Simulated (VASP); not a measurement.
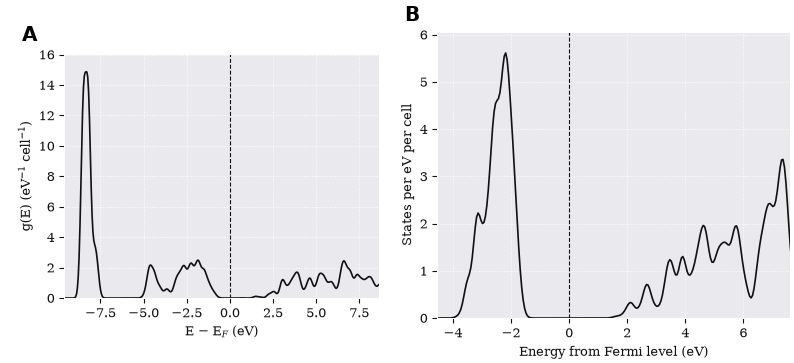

Two computed total densities of states (energies from the Fermi level, put mid-gap where there is a gap; curves built from the levels of the k mesh are broadened by Gaussians of 0.3 to 0.4 eV).

Match each plot to its system.
1. SrO, space group I4/mmm, 2 atoms in the cell, rocksalt type, epitaxial (xy) strain +1.0%; PBE, VASP
2. CdS, space group I-4m2 (No. 119), 2 atoms in the cell, zincblende type, epitaxial (xy) strain +4.0%; r2SCAN, VASP

Answer. A is 2 (CdS: gap 1.3 eV, 2 atoms in the cell); B is 1 (SrO: gap 3.2 eV, 2 atoms in the cell).

Time and hardware: of two timed runs behind this (inputs of 2 atoms), the shorter needed 29 s of wall time and the longer 98 s, on one MPI rank of Intel Xeon Platinum 8488C. The hosts were shared, so the times are rough.
